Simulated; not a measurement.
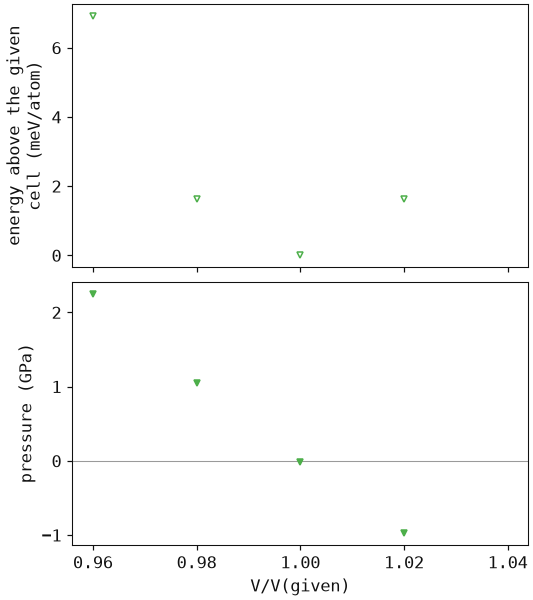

The picture above shows the energy above the given cell and pressure against V/V(given) for RbLuS₂, space group R-3m (No. 166) (cell built by us, not taken from a database).

Cell as given: a = 7.942 Å, b = 7.942 Å, c = 7.942 Å, α = 28.85°, β = 28.85°, γ = 28.85°; 4 atoms.

How it was computed, with an electronic-structure code: plane-wave density functional theory, PAW datasets, Gaussian smearing 0.05 eV: equation of state, the given zero-pressure cell scaled in volume with shape and atoms relaxed (as far as symmetry leaves them free). Level: r2SCAN with D3(BJ)-ATM, no spin polarisation. The state reached is without moments.

| setting | value |
| --- | --- |
| exact exchange fraction | 0 |
| fraction rule | fixed |
| exchange screening | 0 1/Å |
| wave cutoff | 500 eV |
| k mesh | 8×8×8 |

V(given) is 25.78 Å³/atom.

The point at V/V(given) 1.04 is left out of the plot. What does the calculation give there?

| V/V(given) | energy above the given cell (meV/atom) | pressure (GPa) |
| --- | --- | --- |
| 1.04 | 6.16 | −1.83 |

Note: no spin-orbit coupling, which matters for these elements.

Time and hardware: 5 of the runs behind this (inputs of 4 atoms) took 48 to 56 s of wall time each (median 50 s), on 4 threads of Arm Neoverse N1. Launch command: `dft run input.yaml --threads 4 --pin off --max-ram 6144MiB --backend cpu --events-out ev --progress --plain --runs-dir out`. The hosts were shared with other jobs. The program was a development build.
